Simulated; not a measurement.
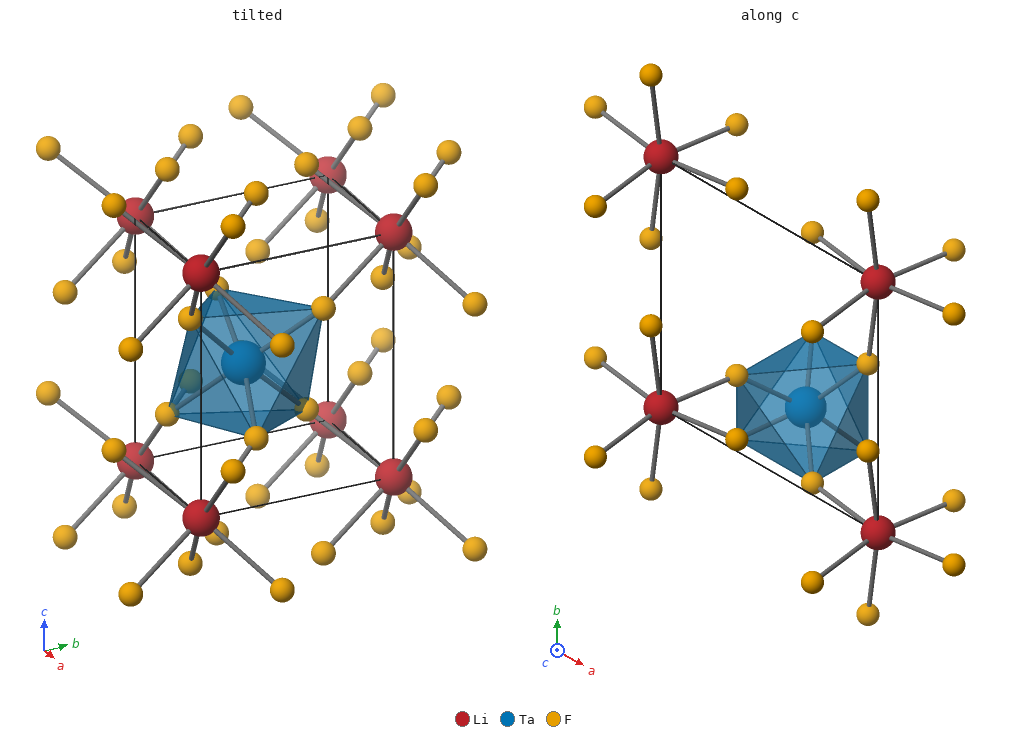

Figure: polyhedral view slightly off an axis and along the c axis. Atoms at the boundary of the conventional unit cell (the box) are drawn once for each face, edge or corner they touch. A few atoms beyond the faces are included.

LiTaF6, space group P312 (No. 149), a = 5.131 Å, b = 5.131 Å, c = 4.796 Å, α = 90.00°, β = 90.00°, γ = 120.00°. The structure was taken from a structure type filled with these elements by a generator (whether the compound takes this form wasn't checked). Earlier steps of the study may have refined or changed the cell and positions. A calculation with the program used it as input.

This one geometry was computed with an electronic-structure code (DFT, plane waves, PAW) at four levels of theory: PBE, PBE with spin-orbit coupling, r2SCAN and PBEsol.

Which level gives the highest pressure at this volume, and what does that say about its equilibrium volume?

Highest: PBE (0.0 GPa) and PBE with spin-orbit coupling (-0.1 GPa), which points to the largest equilibrium volume. Lowest, with the smallest volume: r2SCAN (-4.1 GPa). Levels within 0.5 GPa of each other can't be told apart.

How does the band gap change with the level of theory?

PBE with spin-orbit coupling: a gap of 6.19 eV, indirect; PBEsol: a gap of 6.28 eV, indirect; PBE: a gap of 6.34 eV, indirect; r2SCAN: a gap of 6.87 eV, indirect.

Collect the results in a table.

| level | cutoff (eV) | k-mesh of the run's cell | gap (eV) | pressure (GPa) |
| --- | --- | --- | --- | --- |
| PBE | 420 | 6×6×6 | 6.34 | 0.0 |
| PBE with spin-orbit coupling | 420 | 6×6×6 | 6.19 | -0.1 |
| r2SCAN | 500 | 6×6×6 | 6.87 | -4.1 |
| PBEsol | 420 | 6×6×6 | 6.28 | -3.2 |

Gaps are taken on the k-mesh or band path of each run.

Wall times with 8 atoms in the input: PBEsol single point, 47 s; PBE single point, 48 s; r2SCAN single point, 68 s; PBE single point with spin-orbit coupling, 74 s. They ran on 4 threads of Arm Neoverse V1. Launch command: `dft run input.yaml --threads 4 --pin off --max-ram 8192MiB --backend cpu --events-out ev --progress --plain --runs-dir out`. Each time covers all that its run computed. The hosts were shared, and the program was a development build.
